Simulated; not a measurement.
## Fe: a changed input and its effect

System: Fe (2 atoms in the cell).
Method of run A: DFT, RPBE, plane waves (420 eV) with PAW, scalar-relativistic, spin-polarised.

Text and figures count atoms from 1; the logs count them from 0 in places.

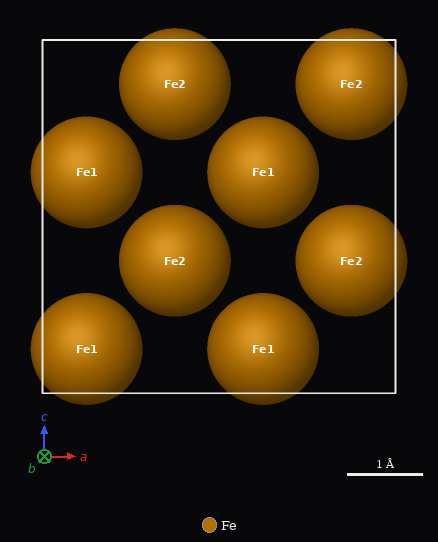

Fig. 1: The input geometry (spheres-only view of the cell 4 times as large as that of the calculation, set on its symmetry axes, along the b axis; atoms are numbered from 1 in the order of the input).

## Input file, run A
```yaml
crystal:
  lattice:
    - [0.0, 2.3545930308, 2.3545930308]
    - [2.3545930308, 0.0, 2.3545930308]
    - [2.3545930308, 2.3545930308, 0.0]
  atoms:
    - { symbol: Fe, position: [0.125, 0.125, 0.125], spin: 2.5 }
    - { symbol: Fe, position: [0.875, 0.875, 0.875], spin: 2.5 }
hamiltonian:
  xc: rpbe
  pseudopotentials:
    kind: paw
    paw:
      Fe: "pseudopotentials/Fe.paw"
basis:
  ecutwfc: 420
  fft_grid_basis: typed
kpoints:
  mp_grid: { grid: [18, 18, 18], shift: [0, 0, 0] }
magnetization:
  spin_polarized: true
scf:
  occupations: { method: fermi_dirac, width: 0.05 }
output:
  stress: true
```

Hardware: 2 threads of an Arm (aarch64) CPU, shared host.

## Output, shortened to warnings, some set-up lines, iterations and results (run A)
```
WARN: the starting moments were not kept: the SCF closed with an absolute magnetisation of 2.3e-6 μB, where they sum to 5 μB in size (2 sites). That is at most 0.1 of that sum. Measured as dr2_m measures the in/out step, that magnetisation stands 4.6e-12 eV from none, at or under the dr2_threshold of 1.0e-7 eV: it is no larger than a step whose dr2_m would equal this threshold. The system may …
Basis set: ecut = 420 eV, 531 PW (Γ)
Symmetry: 48 space group operations
k-points: 195 of 5832
Initial density: superposition of atomic densities (chi_scale 0.1, normalization cell)
[...]
SCF iter   1: F=—  HF=-8966.066434 eV  |F-HF|=—  |Δ(HF+E_count)|=         —  Δρ=2.47e-1 (↑2.47e-1 ↓1.73e-1)  dr2=1.27e0  dr2_m=1.03e1  M=0.968 μB ∫|m|=0.984 μB  β_m=0.30  …
SCF iter   2: F=—  HF=-8965.709048 eV  |F-HF|=—  |Δ(HF+E_count)|=   3.57e-1  Δρ=1.59e-1 (↑1.59e-1 ↓1.47e-1)  dr2=2.54e-1  dr2_m=5.52e0  M=0.829 μB ∫|m|=0.847 μB  β_m=0.65  …
SCF iter   3: F=—  HF=-8967.990619 eV  |F-HF|=—  |Δ(HF+E_count)|=    2.28e0  Δρ=6.07e-2 (↑6.07e-2 ↓2.37e-2)  dr2=2.94e-1  dr2_m=3.39e-1  M=0.213 μB ∫|m|=0.246 μB  β_m=0.62  …
SCF iter   4: F=—  HF=-8967.721348 eV  |F-HF|=—  |Δ(HF+E_count)|=   2.69e-1  Δρ=1.53e-2 (↑6.87e-3 ↓1.53e-2)  dr2=1.45e-1  dr2_m=8.92e-3  M=0.080 μB ∫|m|=0.114 μB  β_m=0.80  …
SCF iter   5: F=—  HF=-8967.676968 eV  |F-HF|=—  |Δ(HF+E_count)|=   4.44e-2  Δρ=9.11e-3 (↑5.22e-3 ↓9.11e-3)  dr2=2.54e-2  dr2_m=1.54e-3  M=-0.007 μB ∫|m|=0.009 μB  β_m=0.90  …
SCF iter   6: F=—  HF=-8967.686291 eV  |F-HF|=—  |Δ(HF+E_count)|=   9.32e-3  Δρ=4.04e-3 (↑4.04e-3 ↓3.67e-3)  dr2=8.27e-3  dr2_m=2.77e-5  M=0.005 μB ∫|m|=0.010 μB  β_m=0.95  …
SCF iter   7: F=—  HF=-8967.686134 eV  |F-HF|=—  |Δ(HF+E_count)|=   1.56e-4  Δρ=6.53e-4 (↑6.53e-4 ↓2.71e-4)  dr2=9.48e-5  dr2_m=2.28e-5  M=0.003 μB ∫|m|=0.005 μB  β_m=0.97  …
SCF iter   8: F=—  HF=-8967.686214 eV  |F-HF|=—  |Δ(HF+E_count)|=   7.96e-5  Δρ=1.96e-4 (↑1.96e-4 ↓1.55e-4)  dr2=2.19e-5  dr2_m=1.49e-7  M=0.000 μB ∫|m|=0.001 μB  β_m=0.99  …
SCF iter   9: F=—  HF=-8967.686212 eV  |F-HF|=—  |Δ(HF+E_count)|=   1.89e-6  Δρ=1.44e-5 (↑9.68e-6 ↓1.44e-5)  dr2=2.64e-8  dr2_m=2.45e-8  M=0.000 μB ∫|m|=0.000 μB  β_m=0.99  …
SCF iter  10: F=—  HF=-8967.686212 eV  |F-HF|=—  |Δ(HF+E_count)|=   2.75e-8  Δρ=5.19e-6 (↑5.19e-6 ↓1.16e-6)  dr2=5.80e-9  dr2_m=1.73e-9  M=0.000 μB ∫|m|=0.000 μB  β_m=1.00  …
SCF iter  11: F=—  HF=-8967.686212 eV  |F-HF|=—  |Δ(HF+E_count)|=   1.88e-9  Δρ=1.97e-6 (↑1.97e-6 ↓6.68e-7)  dr2=1.57e-9  dr2_m=1.13e-10  M=0.000 μB ∫|m|=0.000 μB  β_m=1.00  …
SCF iter  12: F=-8967.686212 eV  HF=-8967.686212 eV  |F-HF|=8.19e-11  |Δ(HF+E_count)|=  4.37e-11  Δρ=4.27e-7 (↑4.27e-7 ↓3.20e-7)  dr2=1.12e-10  dr2_m=9.10e-13  M=0.000 μB …
SCF 1 converged in 12 iterations: F = -8967.686212 eV  dr2 = 1.12e-10
WARN: the starting moments were not kept: the SCF closed with an absolute magnetisation of 2.3e-6 μB, where they sum to 5 μB in size (2 sites). That is at most 0.1 of that sum. Measured as dr2_m measures the in/out step, that magnetisation stands 4.6e-12 eV from none, at or under the dr2_threshold …
SCF converged after 12 iterations
Magnetization: 0.0000 μB (16.0000 up, 16.0000 down)
Absolute magnetization: 0.0000 μB (∫|ρ↑−ρ↓|, with the PAW one-centre terms)
Spin contamination: 0.0000 ħ² per cell (⟨S²⟩ above its minimum at these occupations)
Per-site moments (μB) at R_I (Å): [(1.0006983188252096e-6, 0.8411441693517204), (1.0006983192053635e-6, 0.8411441693517204)]
Free energy (F): -8967.686212 eV
Harris-Foulkes:  -8967.686212 eV  (|F-HF|=8.19e-11)
Internal energy: -8967.668122 eV  (E = F + TS)
E sigma→0 (E₀):  -8967.677167 eV
Entropy (-TS):   -0.018090 eV (-9.045 meV/atom)
Fermi energy:    15.670184 eV
--- Per-component energies (eV) ---
  E_band       = -524.389854
  E_kinetic    = 718.638044
  E_local      = -5073.339038  (includes V_loc(G=0)·N_el)
  E_nonlocal   = 432.869411
  E_hartree    = 2153.962498
  E_xc         = -237.744168
  E_vxc        = -305.832998  (∫ρ·V_xc dr)
  E_paw        = -2745.222892  (= ΣΔE_a)
  E_vpaw       = -604.653425  (= ΣTr[D̂ρ^β])
[...]
```

For run B the input was changed thus:
```diff
-    - [0.0, 2.3545930308, 2.3545930308]
-    - [2.3545930308, 0.0, 2.3545930308]
-    - [2.3545930308, 2.3545930308, 0.0]
+    - [0.0, 2.5209421635, 2.5209421635]
+    - [2.5209421635, 0.0, 2.5209421635]
+    - [2.5209421635, 2.5209421635, 0.0]
```

What does this change do to the results?

With the same functional and potentials, run B lies 84.0 meV per atom lower. The pressure goes from 24.44 to −9.27 GPa. The volume per atom goes from 13.05 to 16.02 Å³. The SCF takes 14 iterations against 12. The plane waves at Γ go from 531 to 609.

## Output, shortened to warnings, some set-up lines, iterations and results (run B)
```
WARN: the starting moments were not kept: the SCF closed with an absolute magnetisation of 7.1e-7 μB, where they sum to 5 μB in size (2 sites). That is at most 0.1 of that sum. Measured as dr2_m measures the in/out step, that magnetisation stands 3.5e-13 eV from none, at or under the dr2_threshold of 1.0e-7 eV: it is no larger than a step whose dr2_m would equal this threshold. The system may …
Basis set: ecut = 420 eV, 609 PW (Γ)
Symmetry: 48 space group operations
k-points: 195 of 5832
Initial density: superposition of atomic densities (chi_scale 0.1, normalization cell)
[...]
SCF iter   1: F=—  HF=-8967.236815 eV  |F-HF|=—  |Δ(HF+E_count)|=         —  Δρ=1.97e-1 (↑1.97e-1 ↓1.40e-1)  dr2=9.89e-1  dr2_m=8.16e0  M=1.330 μB ∫|m|=1.357 μB  β_m=0.30  …
SCF iter   2: F=—  HF=-8966.759497 eV  |F-HF|=—  |Δ(HF+E_count)|=   4.77e-1  Δρ=1.26e-1 (↑1.26e-1 ↓1.19e-1)  dr2=2.40e-1  dr2_m=4.33e0  M=1.216 μB ∫|m|=1.248 μB  β_m=0.65  …
SCF iter   3: F=—  HF=-8968.156974 eV  |F-HF|=—  |Δ(HF+E_count)|=    1.40e0  Δρ=5.97e-2 (↑5.97e-2 ↓2.24e-2)  dr2=3.41e-1  dr2_m=4.13e-1  M=0.538 μB ∫|m|=0.601 μB  β_m=0.62  …
SCF iter   4: F=—  HF=-8967.877553 eV  |F-HF|=—  |Δ(HF+E_count)|=   2.79e-1  Δρ=1.58e-2 (↑5.49e-3 ↓1.58e-2)  dr2=1.23e-1  dr2_m=2.20e-2  M=0.338 μB ∫|m|=0.407 μB  β_m=0.81  …
SCF iter   5: F=—  HF=-8967.830116 eV  |F-HF|=—  |Δ(HF+E_count)|=   4.74e-2  Δρ=9.61e-3 (↑7.45e-3 ↓9.61e-3)  dr2=5.26e-2  dr2_m=1.74e-3  M=0.080 μB ∫|m|=0.118 μB  β_m=0.90  …
[... 5 lines ...]
SCF iter  11: F=—  HF=-8967.854123 eV  |F-HF|=—  |Δ(HF+E_count)|=   5.14e-7  Δρ=1.37e-5 (↑1.37e-5 ↓4.60e-6)  dr2=6.70e-8  dr2_m=1.63e-8  M=0.000 μB ∫|m|=0.000 μB  β_m=1.00  …
SCF iter  12: F=—  HF=-8967.854123 eV  |F-HF|=—  |Δ(HF+E_count)|=   4.22e-8  Δρ=5.37e-6 (↑5.37e-6 ↓2.49e-6)  dr2=2.38e-9  dr2_m=4.33e-9  M=0.000 μB ∫|m|=0.000 μB  β_m=1.00  …
SCF iter  13: F=—  HF=-8967.854123 eV  |F-HF|=—  |Δ(HF+E_count)|=  1.47e-10  Δρ=2.04e-7 (↑2.04e-7 ↓1.46e-7)  dr2=1.67e-11  dr2_m=6.68e-13  M=-0.000 μB ∫|m|=0.000 μB  β_m=1.00 …
SCF iter  14: F=-8967.854123 eV  HF=-8967.854123 eV  |F-HF|=1.09e-11  |Δ(HF+E_count)|=  2.73e-11  Δρ=1.41e-7 (↑1.19e-7 ↓1.41e-7)  dr2=1.60e-11  dr2_m=1.30e-13  M=-0.000 μB …
SCF 1 converged in 14 iterations: F = -8967.854123 eV  dr2 = 1.60e-11
WARN: the starting moments were not kept: the SCF closed with an absolute magnetisation of 7.1e-7 μB, where they sum to 5 μB in size (2 sites). That is at most 0.1 of that sum. Measured as dr2_m measures the in/out step, that magnetisation stands 3.5e-13 eV from none, at or under the dr2_threshold …
SCF converged after 14 iterations
Magnetization: -0.0000 μB (16.0000 up, 16.0000 down)
Absolute magnetization: 0.0000 μB (∫|ρ↑−ρ↓|, with the PAW one-centre terms)
Spin contamination: 0.0000 ħ² per cell (⟨S²⟩ above its minimum at these occupations)
Per-site moments (μB) at R_I (Å): [(-3.0461639035187953e-7, 0.9005699814632001), (-3.0461639042361136e-7, 0.9005699814632001)]
Free energy (F): -8967.854123 eV
Harris-Foulkes:  -8967.854123 eV  (|F-HF|=1.09e-11)
Internal energy: -8967.830170 eV  (E = F + TS)
E sigma→0 (E₀):  -8967.842147 eV
Entropy (-TS):   -0.023952 eV (-11.976 meV/atom)
Fermi energy:    11.929103 eV
--- Per-component energies (eV) ---
  E_band       = -632.857895
  E_kinetic    = 706.475465
  E_local      = -5512.597283  (includes V_loc(G=0)·N_el)
  E_nonlocal   = 433.391871
  E_hartree    = 2321.122926
  E_xc         = -234.107325
  E_vxc        = -300.773136  (∫ρ·V_xc dr)
  E_paw        = -2743.532848  (= ΣΔE_a)
  E_vpaw       = -601.602800  (= ΣTr[D̂ρ^β])
[...]
```

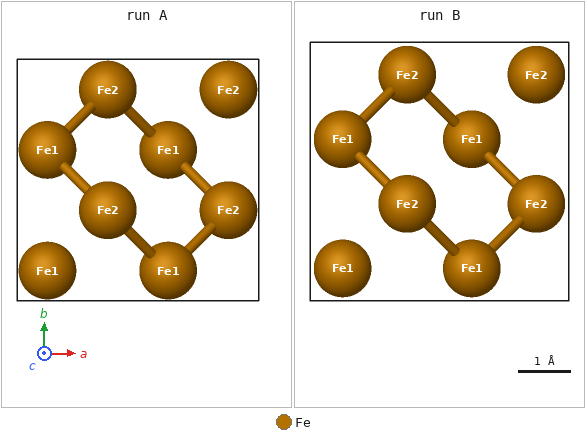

Fig. 2: The two input geometries at one scale (ball-and-stick view of the cell 4 times as large as that of the calculation, set on its symmetry axes, along the c axis). No atom moves by more than 0.005 Å relative to the cell. The volume changes by +22.7 %, with a = b = c 4.709 → 5.042 Å (+7.1 %). Among the contacts that change: Fe1–Fe2 2.039 → 2.183 Å.

## The two runs side by side

| quantity | run A | run B |
| --- | --- | --- |
| outcome | converged | converged |
| free energy per atom (eV) | −4483.8431 | −4483.9271 |
| energy per atom, smearing taken to zero (eV) | −4483.8386 | −4483.9211 |
| net moment of the cell (μB) | 0.00 | 0.00 |
| absolute moment of the cell (μB) | 0.00 | 0.00 |
| pressure (GPa) | 24.44 | −9.27 |
| volume per atom (Å³) | 13.05 | 16.02 |
| SCF iterations | 12 | 14 |
| irreducible k-points | 195 | 195 |
| plane waves at Γ | 531 | 609 |
| wall time (shared host) | 11 s | 14 s |

For both runs: Warnings: starting moments were lost or changed. For run A: The cell is under a pressure of 24 GPa at this level, so it is not at its volume of zero pressure. For run B: The cell is under a tension of 9.3 GPa at this level, so it is not at its volume of zero pressure.
